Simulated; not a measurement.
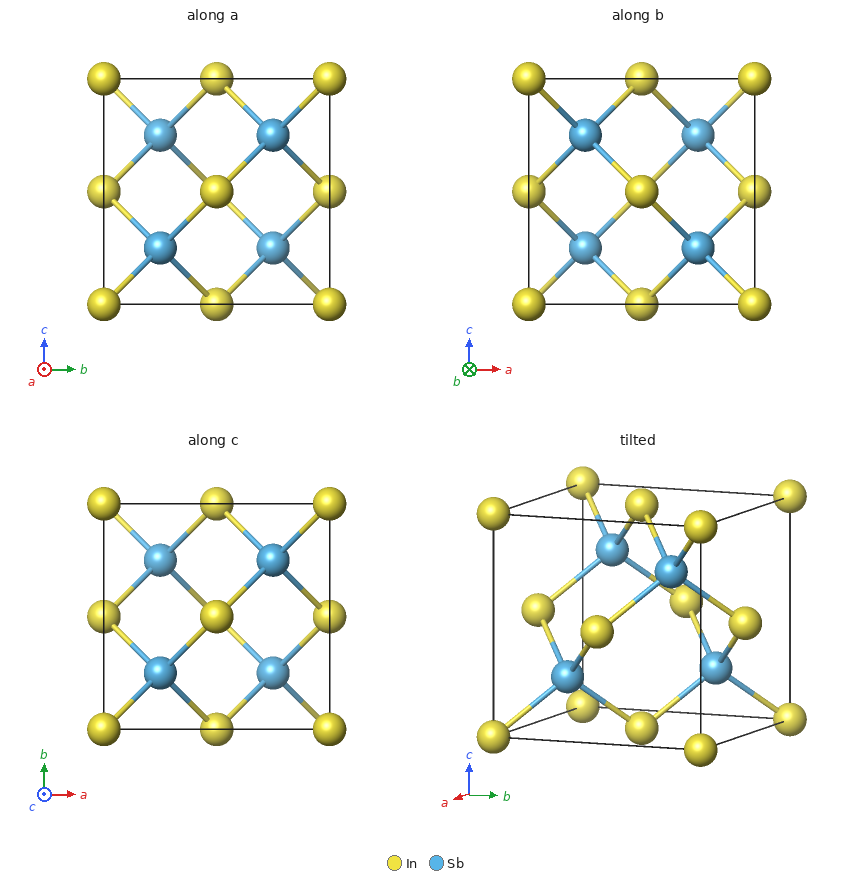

Crystal structure, ball-and-stick style, seen along the a axis, along the b axis, along the c axis and slightly off an axis. Lines trace the edges of the conventional unit cell.

Lattice parameters: a = 6.727 Å, b = 6.727 Å, c = 6.727 Å, α = 90.00°, β = 90.00°, γ = 90.00°.

Q: Transcribe the picture into a table of Wyckoff sites.

A: Space group F-43m (No. 216).
| atom | site | x | y | z |
| --- | --- | --- | --- | --- |
| In | 4a | 0.0000 | 0.0000 | 0.0000 |
| Sb | 4d | 0.2500 | 0.2500 | 0.7500 |

It goes back to a structure type filled with these elements by a generator (whether the compound takes this form wasn't checked). Earlier steps of the study, as a rule a relaxation of our own, may have changed the cell and positions, so they can lie some per cent off the listed ones. A calculation with the program used it as input.

Run time: a run of the PBE single point behind this (2 atoms in its input) needed 1.4 s of wall time on 4 threads of Intel Xeon at 2.5 GHz (Skylake/Cascade Lake), with a peak memory of 0.37 GiB. The host was shared, so the time is rough. The program was a development build.
